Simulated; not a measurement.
## Two runs on SiO2

System: SiO2 (3 atoms in the cell).
Method of run A: DFT, r2SCAN, plane waves, PAW, no spin polarisation.

The structure was built on a prototype by a generator. The geometry comes from this level: r2SCAN (a point of a series of strains). Text and figures count atoms from 1; the logs count them from 0 in places.

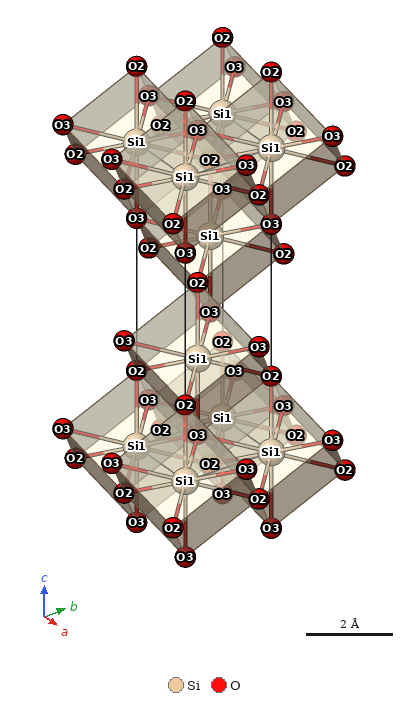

Figure 1. The structure (polyhedral view of the cell 3 times as large as that of the calculation, set on its symmetry axes, seen slightly off an axis; polyhedra are completed across the faces of the cell; atoms are numbered from 1 in the order of the input).

### The input, run A
```yaml
crystal:
  lattice:
    - [-0.0824157557, 2.1817533558, 2.1817533558]
    - [2.1817533558, -0.0824157557, 2.1817533558]
    - [2.1817533558, 2.1817533558, -0.0824157557]
  atoms:
    - { symbol: Si, position: [0.0, 0.0, 0.0] }
    - { symbol: O, position: [0.2497239304, 0.2497239304, 0.2497239304] }
    - { symbol: O, position: [0.7502760696, 0.7502760696, 0.7502760696] }
kpoints:
  mp_grid: { grid: [10, 10, 10] }
  band_path:
    path:
      - [0.0, 0.0, 0.0]
      - [0.5, 0.0, 0.5]
      - [0.625, 0.25, 0.625]
      - [0.375, 0.375, 0.75]
      - [0.5, 0.5, 0.5]
      - [0.5, 0.25, 0.75]
    npoints: 1
hamiltonian:
  xc: r2scan
scf:
  occupations: { method: fixed }
  n_extra_bands: 4
output:
  forces: true
  stress: true
  eigenvalues: true
```

Hardware: 4 threads of an Arm (aarch64) CPU, shared host.

### Output, shortened to warnings, some set-up lines, iterations and results (run A)
```
Basis set: ecut = 500 eV, 549 PW (Γ), exchange–correlation on 96×96×96 points (64 copies of the dense FFT grid, shifted against one another)
Symmetry: 12 space group operations
k-points: 116 of 1000
Initial density: superposition of atomic densities (neutral atoms: chi_scale 0, normalization atom), corrected by the library's trained network
[...]
SCF iter   1: F=—  HF=-1775.817243 eV  |F-HF|=—  |Δ(HF+E_count)|=         —  Δρ=1.89e-2  dr2=8.28e-2  dr2_τ=2.69e-1  ethr=1.77e-3  ⟨swp⟩=5.4  Hψ=7831  notcnv=0  defer=207
SCF iter   2: F=—  HF=-1775.987652 eV  |F-HF|=—  |Δ(HF+E_count)|=   1.70e-1  Δρ=7.88e-3  dr2=5.22e-3  dr2_τ=1.97e-3  ethr=5.18e-4  ⟨swp⟩=2.5  Hψ=3531  notcnv=0  defer=207
SCF iter   3: F=—  HF=-1775.987881 eV  |F-HF|=—  |Δ(HF+E_count)|=   2.30e-4  Δρ=3.03e-3  dr2=9.76e-4  dr2_τ=8.17e-5  ethr=3.26e-5  ⟨swp⟩=3.0  Hψ=2538  notcnv=0  defer=228
SCF iter   4: F=—  HF=-1775.987882 eV  |F-HF|=—  |Δ(HF+E_count)|=   6.52e-7  Δρ=4.62e-4  dr2=3.15e-5  dr2_τ=2.83e-6  ethr=6.10e-6  ⟨swp⟩=2.3  Hψ=2377  notcnv=0  defer=227
SCF iter   5: F=—  HF=-1775.987875 eV  |F-HF|=—  |Δ(HF+E_count)|=   6.87e-6  Δρ=1.18e-4  dr2=2.37e-6  dr2_τ=1.47e-7  ethr=1.97e-7  ⟨swp⟩=2.2  Hψ=2114  notcnv=0  defer=8
SCF iter   6: F=—  HF=-1775.987875 eV  |F-HF|=—  |Δ(HF+E_count)|=   3.54e-7  Δρ=3.76e-5  dr2=2.50e-7  dr2_τ=8.38e-9  ethr=1.48e-8  ⟨swp⟩=2.4  Hψ=2334  notcnv=0  defer=8
SCF iter   7: F=-1775.987875 eV  HF=-1775.987875 eV  |F-HF|=1.50e-9  |Δ(HF+E_count)|=   5.36e-9  Δρ=4.69e-6  dr2=4.01e-9  dr2_τ=1.12e-10  ethr=6.25e-10  ⟨swp⟩=6.5  Hψ=7114  …
SCF 1 converged in 7 iterations: F = -1775.987875 eV  dr2 = 4.01e-9
NSCF: frozen V_eff on 6 k-points
SCF converged after 7 iterations
Free energy (F): -1775.987875 eV
Harris-Foulkes:  -1775.987875 eV  (|F-HF|=1.50e-9)
Internal energy: -1775.987875 eV  (E = F + TS)
E sigma→0 (E₀):  -1775.987875 eV
Fermi energy:    12.754256 eV
--- Per-component energies (eV) ---
  E_band       = 54.933219
  E_kinetic    = 412.813408
  E_local      = -568.047863  (includes V_loc(G=0)·N_el)
  E_nonlocal   = 115.074430
  E_hartree    = 212.639489
  E_xc         = -202.375243
  E_vxc        = -267.777663  (∫ρ·V_xc dr)
  E_paw        = -840.822126  (= ΣΔE_a)
  E_vpaw       = -78.403470  (= ΣTr[D̂ρ^β])
  E_aug_tail   = 0.002221  (compensation charges beyond the density's cutoff)
  E_vtau       = 15.994796  (kinetic-family band-sum trace: ∫τ·v_τ [+ j·A + Jᵃ·Aᵃ] dr)
  E_ewald      = -905.131877
  E_core_change = -0.140315  (= ΣΔE_core)
  E_smearing   = -0.000000  (= −TS)
  E_closure    = 0.000000  (closes the sum)
  Σ components = -1775.987875   (vs F -1775.987875, Δ=0.00e0)
--- Forces (eV/Å), atoms counted from 1 ---
  atom   1  Si     0.00000000     0.00000000     0.00000000
  atom   2  O     -0.00014430    -0.00014430    -0.00014430
  atom   3  O      0.00014430     0.00014430     0.00014430
  max |Σ_I F_I| component: 1.39e-17 eV/Å
--- Stress (GPa, compression-positive) ---
       20.068577      -3.014233      -3.014233
       -3.014233      20.068577      -3.014233
       -3.014233      -3.014233      20.068577
  P = ⅓ Tr σ = 20.0686 GPa (200.686 kbar)
```

For run B the input was changed thus:
```diff
-  xc: r2scan
+  xc: pbe
-  occupations: { method: fixed }
+  occupations: { method: fermi_dirac, width: 0.02 }
```

How does run B compare with run A?

The total energies belong to different methods, so their difference says nothing on which is more stable or more accurate. The gap on the mesh goes from 2.89 to 2.24 eV. The pressure goes from 20.07 to 30.12 GPa. The largest force goes from 0.000 to 0.055 eV/Å. The functional changes from r2SCAN to PBE. The SCF takes 6 iterations against 7. The default cutoff goes from 500 to 420 eV with the change. The plane waves at Γ go from 549 to 435.

### Output, shortened to warnings, some set-up lines, iterations and results (run B)
```
Basis set: ecut = 420 eV, 435 PW (Γ), exchange–correlation on 48×48×48 points (8 copies of the dense FFT grid, shifted against one another)
Symmetry: 12 space group operations
k-points: 116 of 1000
Initial density: superposition of atomic densities (neutral atoms: chi_scale 0, normalization atom), corrected by the library's trained network
[...]
SCF iter   1: F=—  HF=-1770.116869 eV  |F-HF|=—  |Δ(HF+E_count)|=         —  Δρ=8.58e-3  dr2=1.32e-2  ethr=1.77e-3  ⟨swp⟩=6.3  Hψ=9326  notcnv=0
SCF iter   2: F=—  HF=-1770.113117 eV  |F-HF|=—  |Δ(HF+E_count)|=   3.75e-3  Δρ=2.18e-3  dr2=7.98e-4  ethr=8.22e-5  ⟨swp⟩=2.2  Hψ=2934  notcnv=0
SCF iter   3: F=—  HF=-1770.113033 eV  |F-HF|=—  |Δ(HF+E_count)|=   8.42e-5  Δρ=5.27e-4  dr2=2.17e-5  ethr=4.99e-6  ⟨swp⟩=2.5  Hψ=2597  notcnv=0
SCF iter   4: F=—  HF=-1770.113088 eV  |F-HF|=—  |Δ(HF+E_count)|=   5.54e-5  Δρ=5.61e-5  dr2=1.78e-7  ethr=1.35e-7  ⟨swp⟩=2.5  Hψ=2391  notcnv=0
SCF iter   5: F=-1770.113088 eV  HF=-1770.113088 eV  |F-HF|=3.41e-9  |Δ(HF+E_count)|=   3.85e-7  Δρ=6.77e-6  dr2=6.89e-9  ethr=1.11e-9  ⟨swp⟩=2.1  Hψ=2296  notcnv=0
SCF iter   6: F=-1770.113088 eV  HF=-1770.113088 eV  |F-HF|=1.25e-10  |Δ(HF+E_count)|=   1.59e-9  Δρ=9.49e-7  dr2=1.25e-10  ethr=4.30e-11  ⟨swp⟩=1.9  Hψ=4419  notcnv=0
SCF 1 converged in 6 iterations: F = -1770.113088 eV  dr2 = 1.25e-10
NSCF: frozen V_eff on 6 k-points
SCF converged after 6 iterations
Free energy (F): -1770.113088 eV
Harris-Foulkes:  -1770.113088 eV  (|F-HF|=1.25e-10)
Internal energy: -1770.113088 eV  (E = F + TS)
E sigma→0 (E₀):  -1770.113088 eV
Fermi energy:    14.146213 eV
--- Per-component energies (eV) ---
  E_band       = 65.374380
  E_kinetic    = 410.521296
  E_local      = -566.189601  (includes V_loc(G=0)·N_el)
  E_nonlocal   = 117.673135
  E_hartree    = 210.109729
  E_xc         = -206.835047
  E_vxc        = -241.110715  (∫ρ·V_xc dr)
  E_paw        = -830.265664  (= ΣΔE_a)
  E_vpaw       = -75.744330  (= ΣTr[D̂ρ^β])
  E_aug_tail   = 0.004940  (compensation charges beyond the density's cutoff)
  E_ewald      = -905.131877
  E_smearing   = -0.000000  (= −TS)
  E_closure    = 0.000000  (closes the sum)
  Σ components = -1770.113088   (vs F -1770.113088, Δ=0.00e0)
--- Forces (eV/Å), atoms counted from 1 ---
  atom   1  Si     0.00000000    -0.00000000     0.00000000
  atom   2  O      0.03191596     0.03191596     0.03191596
  atom   3  O     -0.03191596    -0.03191596    -0.03191596
  max |Σ_I F_I| component: 6.94e-18 eV/Å
--- Stress (GPa, compression-positive) ---
       30.118828      -2.496528      -2.496528
       -2.496528      30.118828      -2.496528
       -2.496528      -2.496528      30.118828
  P = ⅓ Tr σ = 30.1188 GPa (301.188 kbar)
```

### The two runs side by side

| quantity | run A | run B |
| --- | --- | --- |
| outcome | converged | converged |
| free energy per atom (eV) | −591.9960 | −590.0377 |
| gap on the mesh (eV) | 2.89 | 2.24 |
| pressure (GPa) | 20.07 | 30.12 |
| largest force (eV/Å) | 0.000 | 0.055 |
| SCF iterations | 7 | 6 |
| irreducible k-points | 116 | 116 |
| plane waves at Γ | 549 | 435 |
| wall time (shared host) | 1.2 s | 0.62 s |

For run A: The cell is under a pressure of 20 GPa at this level, so it is not at its volume of zero pressure. For run B: The cell is under a pressure of 30 GPa at this level, so it is not at its volume of zero pressure.
